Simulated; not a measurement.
**GaP: density, localisation and related maps**

Input

```
crystal:
  lattice:
    - [3.584276457, 0.0, 0.0]
    - [-1.7921382285, 3.104074466, 0.0]
    - [0.0, 0.0, 6.0179064986]
  atoms:
    - { symbol: Ga, position: [0.0, 0.0, 0.0] }
    - { symbol: Ga, position: [0.0, 0.0, 0.5] }
    - { symbol: P, position: [0.3333333333, 0.6666666667, 0.25] }
    - { symbol: P, position: [0.6666666667, 0.3333333333, 0.75] }
kpoints:
  mp_grid: { grid: [12, 12, 6] }
  band_path:
    path:
      - [0.0, 0.0, 0.0]
      - [0.5, 0.0, 0.0]
      - [0.3333333333, 0.3333333333, 0.0]
      - [0.0, 0.0, 0.5]
      - [0.5, 0.0, 0.5]
      - [0.3333333333, 0.3333333333, 0.5]
    npoints: 1
hamiltonian:
  xc: r2scan
  dispersion: rvv10
scf:
  occupations: { method: fermi_dirac, width: 0.03 }
  n_extra_bands: 5
output:
  forces: true
  stress: true
  eigenvalues: true
  write_density: true
  write_potential: true
  elf: true
  volumetric_format: npy
```

Command:

```sh
dft run input.yaml --threads 2 --pin off --max-ram 20275MiB --backend cpu --events-out ev --progress --plain --runs-dir out
```

Below, planes, directions and counts refer to the conventional cell (a = 3.58 Å, b = 3.58 Å, c = 6.02 Å, α = 90.00°, β = 90.00°, γ = 120.00°).

Space group P6₃/mmc; started from the NiAs prototype, which need not be the ambient phase.

All numbers below come from an electronic-structure code, DFT, r2SCAN+rVV10, plane waves, PAW.

The density is the valence pseudo-density of a PAW calculation; it isn't the true density close to the nuclei.

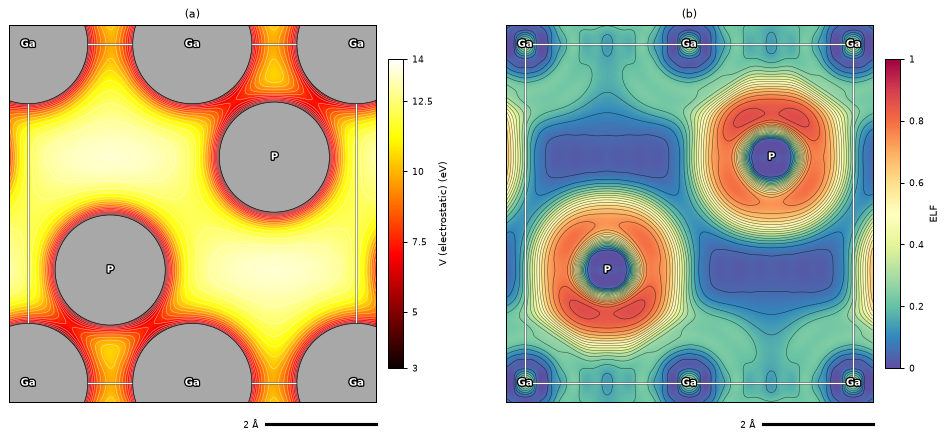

Figure 1. (a) electrostatic potential energy of an electron; (b) ELF on the (110) plane of the conventional cell. Grey discs cover the atomic cores in the potential map.

Q: What do the fields say about this system?

A:
- The section cuts through Ga and P sites.
- Ga–P (2.56 Å): the ELF peaks at about 0.85 in the valence shell of P, 0.9 Å from its nucleus, and is about 0.65 at the midpoint.
- Outside the cores the potential energy rises away from the atoms and is highest about 2.1 Å from the nearest atoms; its zero is arbitrary.

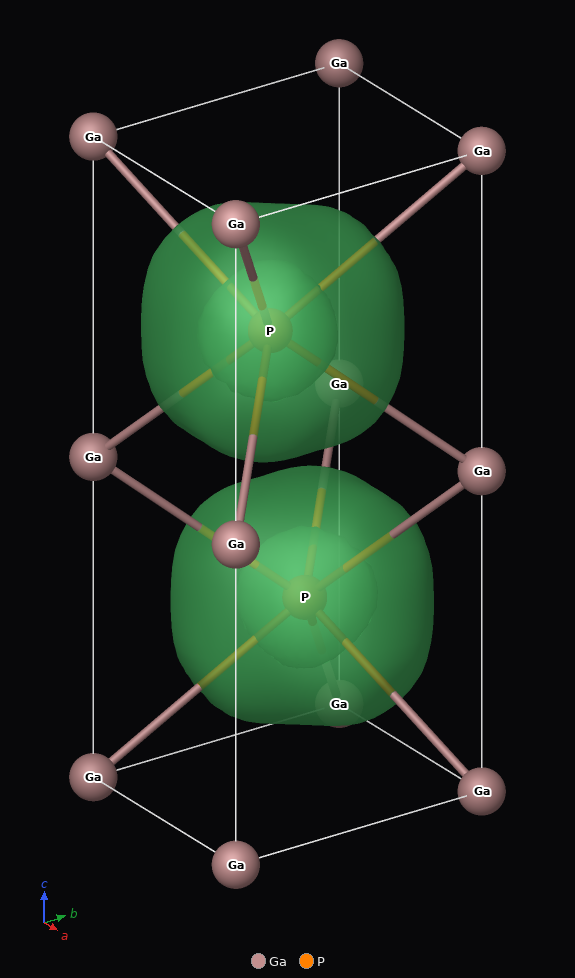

Figure 2. Isosurface of the ELF at 0.65 (green), seen slightly off an axis. Core shells and regions of very low density are left out. Sticks mark near contacts.

Q: Describe the localisation domains.

A: The surface consists of two regions on P in which the atom's valence shell and bonds are merged, counted in one cell of 4 atoms. Any copies at cell faces, edges or corners count once.

Run time: the r2SCAN+rVV10 single point behind this (4 atoms in its input) took 7.6 s on 2 threads of AMD EPYC 7R13 (Zen 3), with a peak memory of 0.84 GiB. The host was shared, so the time is rough. The program was a development build.
